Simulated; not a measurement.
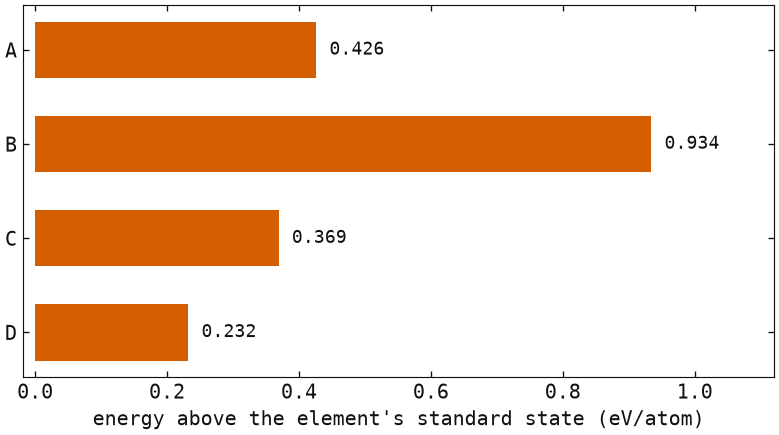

Plotted: energy above the element's standard state of each starting structure type for Mo. The labels are replaced by letters. In alphabetical order the cases are: Ga type; Sb type; alpha-gallium type; dhcp.

Calculation: a formula put on the sites of a structure type, uncorrected energy per atom over the elements' standard states (H N O F Cl as gases), plane-wave PAW DFT, cell and atoms relaxed at 0 K and 0 GPa, spin start parallel or as listed, metals to 4 meV/atom. Level: PBE, no spin polarisation.

- wave cutoff: 420 eV

The names give the starting types; a cell can relax into another structure.

Q: Which letter stands for which starting structure type?

A: A: dhcp (0.426 eV/atom); B: alpha-gallium type (0.934 eV/atom); C: Sb type (0.369 eV/atom); D: Ga type (0.232 eV/atom).

Timing: 4 timed runs behind this (PBE cell relaxation) took 65 s to 5.9 min of wall time each, on one thread (processor not recorded). The program was a development build.
